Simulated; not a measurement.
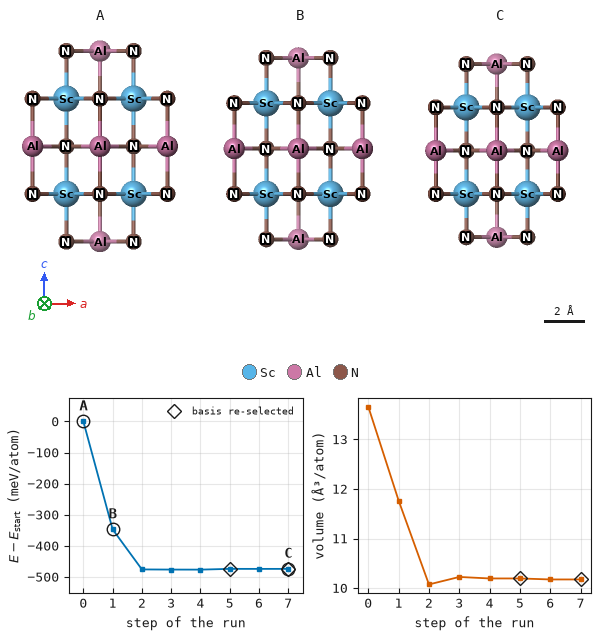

Frames of a relaxation of solid ScAlN2 (a generated structure, set up in P4/mmm) (coarse preliminary run), marked on the history of the run. Style: ball-and-stick. Shown: the cell of the calculation, along the b axis.

Method: DFT PBE, scalar-relativistic, plane waves, PAW. Settings: plane-wave cutoff 420 eV; k-point mesh 6 × 6 × 4; occupations gaussian; smearing width 0.1 eV; no spin polarisation; cell and atoms relaxed; force threshold 0.04 eV/Å; at most 70 steps.

Describe the path.

After 5 accepted moves (7 points after the start) the energy has fallen by 474 meV per atom. All forces vanish by symmetry, so only the cell relaxes. The pressure goes from −33.41 to 0.00 GPa. The SCF was repeated twice at an unchanged geometry on a basis and grid sized afresh for the cell, which shifted the energy by 2.4 meV per atom at most. No atom moves by more than 0.005 Å relative to the cell. The drawn cell changes as follows: a = b 3.381 → 3.060 Å (−9.5 %), c 4.781 → 4.345 Å (−9.1 %); the volume changes by −25.5 %. Near-neighbour distances that change, for instance: Sc–Sc 3.381 → 3.060 Å, Al–N 2.391 → 2.164 Å, N–Sc 2.391 → 2.164 Å. The space group stays P4/mmm (No. 123). Energy changes below include the shifts from bases selected anew. From step 0 to 1: volume −13.9 %, energy −347 meV per atom. From step 1 to 7: volume −13.5 %, energy −127 meV per atom.

```
step  E − E(0), meV/atom  pressure, GPa  volume, Å³/atom                      note
   0                0.00         -33.41           13.661                          
   1             -347.19         -22.56           11.766                          
   2             -475.91           2.58           10.073                          
   3             -476.40          -0.63           10.224                          
   4             -476.54           0.00           10.194                          
   5             -474.11          -0.43           10.194  same geometry, new basis
   6             -474.20           0.00           10.174                          
   7             -474.14           0.00           10.174  same geometry, new basis
```

Timing: the PBE cell relaxation behind this (4 atoms in its input) took 7.5 s of wall time on one thread of Intel Xeon 6975P-C (Granite Rapids), with a peak memory of 0.38 GiB. Command: `dft run input.yaml --threads 1 --pin off --max-ram 2560MiB --backend cpu --events-out ev --progress --plain --runs-dir out`. The host was shared with other jobs. The program was a development build.
